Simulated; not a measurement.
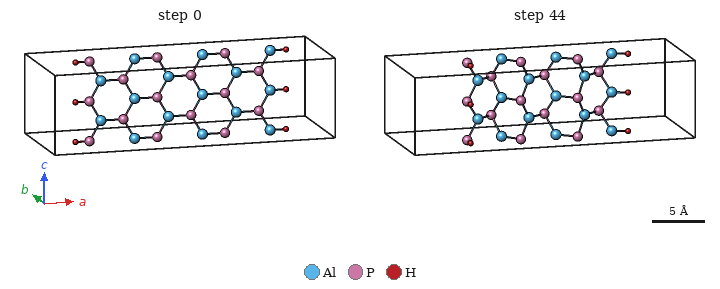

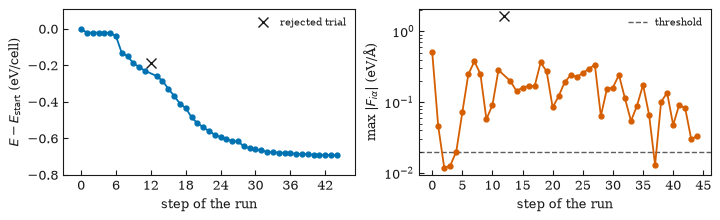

First and last geometry of a relaxation of a wire of composition Al3P3H, with the history of the run. A ball-and-stick model of the 2 repeat of the cell, with the vacuum cut short, seen slightly off an axis.

Case: zigzag ribbon, 6 formula units a period, edges capped with H.

Level of theory: DFT PBE, scalar-relativistic, plane waves, PAW.

The input:
```yaml
crystal:
  lattice:
    - [30.2, 0.0, 0.0]
    - [0.0, 9.3, 0.0]
    - [0.0, 0.0, 3.9395177519]
  atoms:
    - { symbol: Al, position: [0.2334210044, 0.4998658815, 0.5] }
    - { symbol: Al, position: [0.3463919465, 0.4998658815, 1.0] }
    - { symbol: Al, position: [0.4593628886, 0.4998658815, 0.5] }
    - { symbol: Al, position: [0.5723338308, 0.4998658815, 1.0] }
    - { symbol: Al, position: [0.6853047729, 0.4998658815, 0.5] }
    - { symbol: Al, position: [0.798275715, 0.4998658815, 1.0] }
    - { symbol: P, position: [0.1957640237, 0.5001341185, 1.0] }
    - { symbol: P, position: [0.3087349658, 0.5001341185, 0.5] }
    - { symbol: P, position: [0.4217059079, 0.5001341185, 1.0] }
    - { symbol: P, position: [0.53467685, 0.5001341185, 0.5] }
    - { symbol: P, position: [0.6476477922, 0.5001341185, 1.0] }
    - { symbol: P, position: [0.7606187343, 0.5001341185, 0.5] }
    - { symbol: H, position: [0.8512558156, 0.5000545746, 1.0] }
    - { symbol: H, position: [0.1487441844, 0.4999666534, 1.0] }
basis:
  ecutwfc: 420
kpoints:
  mp_grid: { grid: [1, 1, 14] }
hamiltonian:
  xc: pbe
scf:
  occupations: { method: gaussian, width: 0.05 }
output:
  forces: true
  stress: true
  eigenvalues: true
  populations: true
  write_density: true
  write_potential: true
  elf: true
  volumetric_format: npy
relax:
  adjacent_minimum: "off"
  f_tol: 0.02
  max_steps: 45
  cell: { fix: [a, b, alpha, beta, gamma], stress_tol: 0.03 }
```

Launched with:
```bash
dft run input.yaml --threads 4 --pin off --max-ram 11264MiB --backend cpu --events-out ev --progress --plain --runs-dir out
```

Did the run converge, and what did it change?

Answer. The relaxation stopped without meeting its thresholds, so the last structure isn't shown to be converged. It used up its limit of 45 steps. The energy falls by 0.691 eV per cell of the calculation in 43 accepted moves (44 points after the start). The largest force component goes from 0.51 to 0.034 eV/Å. The line search rejected the trial step at point 12 of the run, counted from 0. H14 moves most relative to the centre of the atoms: 3.44 Å. By element the largest moves are H 3.44 Å, P 2.33 Å, Al 1.90 Å. Along the periodic axis the drawn cell goes c 7.879 → 7.652 Å (−2.9 %). Near-neighbour distances that change, for instance: Al2–P8 2.274 → 2.338 Å, Al3–P9 2.274 → 2.329 Å, Al4–P10 2.274 → 2.323 Å, Al1–P7 2.274 → 2.314 Å. Bond angles that change, for instance: Al1–P8–Al2 120.0° → 85.1°, Al2–P9–Al3 120.0° → 90.1°, Al4–P11–Al5 120.0° → 93.8°. Cost: 13 min on 4 threads of AMD EPYC 7R43 64-Core Processor (Zen 3), on a shared host, peak memory 1.6 GiB.
